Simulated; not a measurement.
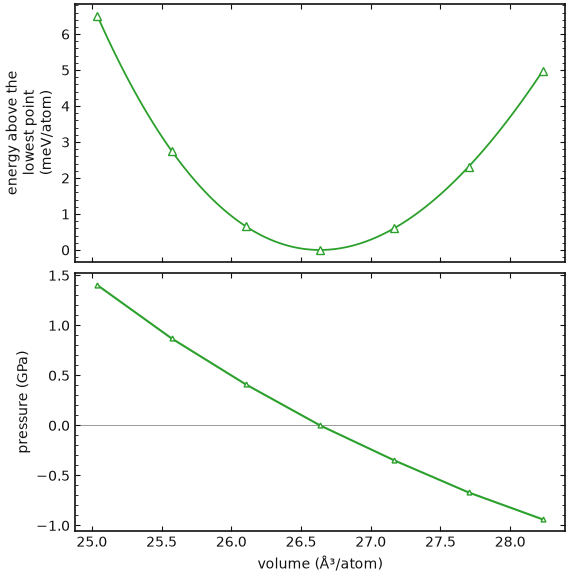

The plot gives the computed energy above the lowest point and pressure against volume for CsO, space group Fm-3m (No. 225) (one of a set of cubic test structures, which need not be the stable phase).

Calculation (development build): equation of state of a cubic crystal from periodic Kohn-Sham density functional theory without spin, third-order Birch-Murnaghan fit to the free energies; pressure corrected for the finite basis. Level: PBE.

- structure type: rock salt
- atoms in cell: 2
- space group number: 225
- lattice centring: face-centred primitive
- k mesh: 16×16×16
- occupation method: Fermi–Dirac
- occupation width: 0.06123 eV
- wave cutoff: 930 eV
- datasets: hand-made PAW
- density tolerance: 1e−09 eV
- bands: 12
- density cutoff ratio: 5
- search for lower states: default

Question: What equilibrium volume and bulk modulus follow from the curve?

Answer: A third-order Birch–Murnaghan fit gives V0 = 26.64 Å³/atom, B0 = 19 GPa and B′ = 5.8.

Question: How does the pressure vary with volume?

Answer: It falls from 1.403 GPa at volume 25.04 Å³/atom to −0.940 GPa at 28.23 Å³/atom, and changes sign near 26.64 Å³/atom.

Note: cubic model structure, not the ambient form; no spin polarisation, a magnetic state may lie lower.

The computed values:

```json
{"volume (Å³/atom)": "25.04", "energy above the lowest point (meV/atom)": "6.52", "pressure (GPa)": "1.403"}
{"volume (Å³/atom)": "25.57", "energy above the lowest point (meV/atom)": "2.76", "pressure (GPa)": "0.870"}
{"volume (Å³/atom)": "26.10", "energy above the lowest point (meV/atom)": "0.66", "pressure (GPa)": "0.410"}
{"volume (Å³/atom)": "26.64", "energy above the lowest point (meV/atom)": "0.00", "pressure (GPa)": "0.000"}
{"volume (Å³/atom)": "27.17", "energy above the lowest point (meV/atom)": "0.61", "pressure (GPa)": "-0.350"}
{"volume (Å³/atom)": "27.70", "energy above the lowest point (meV/atom)": "2.31", "pressure (GPa)": "-0.670"}
{"volume (Å³/atom)": "28.23", "energy above the lowest point (meV/atom)": "4.99", "pressure (GPa)": "-0.940"}
```
